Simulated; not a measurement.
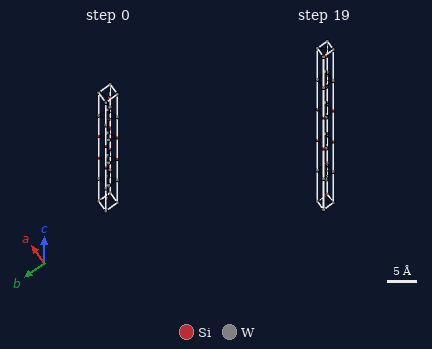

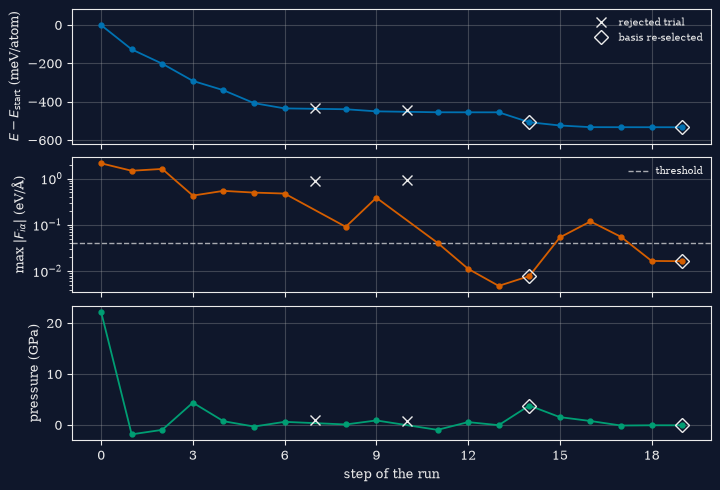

First and last geometry of a relaxation of crystalline Si2W3 (built on the tetradymite_166 type) (coarse preliminary run), with the history of the run. A ball-and-stick model of the conventional cell (3 times the calculation's cell), seen from a free direction. Lengths and directions refer to the drawn axes.

Case: tetradymite type (R-3m, No. 166).

Computed with DFT PBE, scalar-relativistic, plane waves, PAW. (plane-wave cutoff 420 eV; k-point mesh 6 × 6 × 6; occupations gaussian; smearing width 0.1 eV; no spin polarisation; cell and atoms relaxed; force threshold 0.04 eV/Å; at most 70 steps)

Q: Did the run converge, and what did it change?

A: It converged. The largest moves relative to the cell, 0.21 Å, are those of W atoms. Largest moves by element: W 0.21 Å, Si 0.03 Å. The drawn cell changes as follows: a = b 3.325 → 2.827 Å (−15.0 %), c 23.117 → 32.624 Å (+41.1 %); the volume changes by +2.0 %. Some distances before and after: W–W 3.325 → 2.827 Å, Si–Si 3.325 → 2.827 Å, Si–W 2.330 → 2.658 Å, Si–W 2.462 → 2.699 Å. Among the angles between lasting bonds that change: Si–W–Si 91.0° → 64.2°, W–Si–W 91.0° → 64.2°, W–Si–W 91.9° → 116.3°. The space group stays R-3m (No. 166). After 15 accepted moves (19 points after the start) the energy has fallen by 532 meV per atom. The largest force component goes from 2.1 to 0.016 eV/Å. The pressure goes from 22.23 to −0.05 GPa. The line search rejected the trial steps at points 7, 10 of the run, counted from 0. The SCF was repeated twice at an unchanged geometry on a basis and grid sized afresh for the cell, which shifted the energy by 51.7 meV per atom at most. Cost: 87 s on 1 thread of Arm Neoverse V2 (shared host), peak memory 0.36 GiB.

| step | E − E(0), meV/atom | largest force component, eV/Å | pressure, GPa | volume, Å³/atom | note |
| --- | --- | --- | --- | --- | --- |
| 0 | 0.00 | 2.1319 | 22.23 | 14.753 |  |
| 1 | -126.42 | 1.4727 | -1.82 | 16.225 |  |
| 2 | -201.14 | 1.6129 | -0.94 | 16.008 |  |
| 3 | -290.72 | 0.4286 | 4.40 | 15.666 |  |
| 4 | -339.21 | 0.5421 | 0.76 | 15.719 |  |
| 5 | -406.43 | 0.4973 | -0.29 | 15.497 |  |
| 6 | -433.91 | 0.4742 | 0.63 | 15.098 |  |
| 7 | -433.83 | 0.8659 | 0.99 | 14.995 | rejected |
| 8 | -438.33 | 0.0908 | 0.12 | 15.073 |  |
| 9 | -449.30 | 0.3850 | 0.90 | 14.900 |  |
| 10 | -442.31 | 0.9231 | 0.81 | 14.761 | rejected |
| 11 | -454.11 | 0.0409 | -0.94 | 14.932 |  |
| 12 | -454.31 | 0.0112 | 0.58 | 14.835 |  |
| 13 | -454.36 | 0.0048 | -0.03 | 14.871 |  |
| 14 | -506.03 | 0.0078 | 3.83 | 14.871 | same geometry, new basis |
| 15 | -522.90 | 0.0536 | 1.55 | 14.976 |  |
| 16 | -531.61 | 0.1185 | 0.79 | 15.000 |  |
| 17 | -531.88 | 0.0550 | -0.10 | 15.055 |  |
| 18 | -531.96 | 0.0166 | -0.04 | 15.048 |  |
| 19 | -532.07 | 0.0164 | -0.05 | 15.048 | same geometry, new basis |
